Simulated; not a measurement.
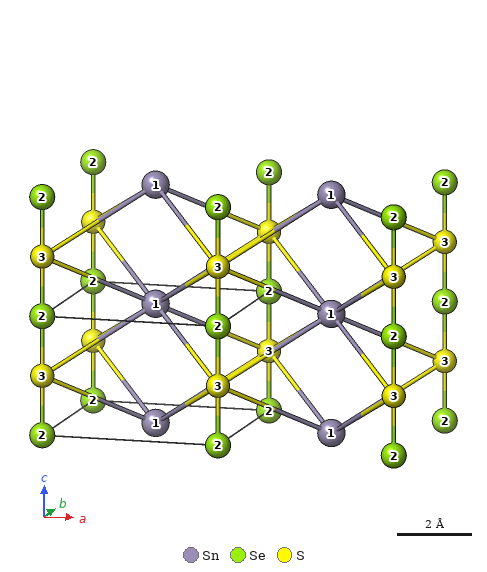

Starting structure of crystalline SnSeS (a generated structure, set up in P4/mmm) (coarse preliminary run). A ball-and-stick model of the cell of the calculation, repeated 2 × 1 × 2 with one cell outlined, seen slightly off an axis.

Theory: DFT PBE, scalar-relativistic, plane waves, PAW.

Input
```yaml
crystal:
  lattice:
    - [4.9462328, 0.0, 0.0]
    - [0.0, 4.9462328, 0.0]
    - [0.0, 0.0, 3.28466864]
  atoms:
    - { symbol: Sn, position: [0.5, 0.5, 0.0] }
    - { symbol: Se, position: [0.0, 0.0, 0.0] }
    - { symbol: S, position: [0.0, 0.0, 0.5] }
basis:
  ecutwfc: 420
kpoints:
  mp_grid: { grid: [4, 4, 6] }
hamiltonian:
  xc: pbe
scf:
  occupations: { method: gaussian, width: 0.1 }
  lower_state_search: "off"
output:
  forces: true
  stress: true
  eigenvalues: true
relax:
  adjacent_minimum: "off"
  f_tol: 0.04
  max_steps: 70
  cell: { stress_tol: 0.4 }
```

Command:
```bash
dft run input.yaml --threads 1 --pin off --max-ram 2560MiB --backend cpu --events-out ev --progress --plain --runs-dir out
```

Q: Predict the outcome.

A: The atoms keep their places relative to the cell (all moves are under 0.005 Å). The drawn cell changes as follows: a = b 4.946 → 4.144 Å (−16.2 %), c 3.285 → 5.017 Å (+52.7 %); the volume changes by +7.2 %. Some distances before and after: Se2–Se2 3.285 → 5.017 Å, Se2–S3 1.642 → 2.508 Å, Sn1–S3 3.864 → 3.857 Å. The space group stays P4/mmm (No. 123). The energy falls by 14.560 eV per cell of the calculation in 16 accepted moves (18 points after the start). All forces vanish by symmetry, so only the cell relaxes. Pressure: 65.92 GPa at the start and −0.07 GPa at the end. The SCF was repeated twice at an unchanged geometry on a basis and grid sized afresh for the cell, which shifted the energy by 0.384 eV per cell of the calculation at most.

Final geometry:

```xyz
3
Lattice="4.1445 0.0000 0.0000 0.0000 4.1445 0.0000 0.0000 0.0000 5.0166" Properties=species:S:1:pos:R:3 pbc="T T T"
Sn    2.0722    2.0722    5.0166
Se    4.1445    4.1445    5.0166
S     4.1445    4.1445    2.5083
```

After the run, drawn alike:

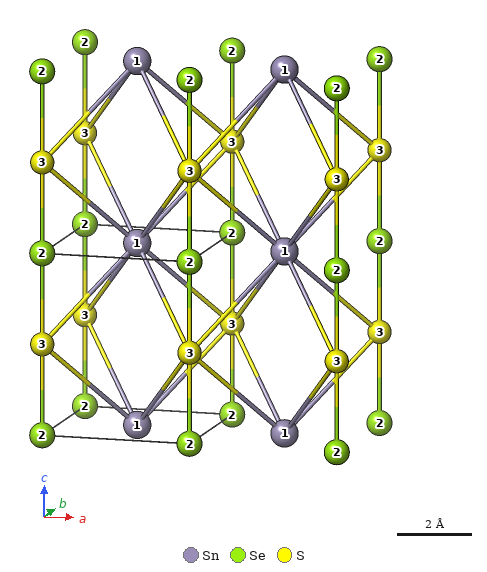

Cost: the PBE cell relaxation behind this (3 atoms in its input) took 31 s of wall time on one thread of Intel Xeon 6975P-C (Granite Rapids), with a peak memory of 0.41 GiB. The host was shared, so the time is rough. The program was a development build.
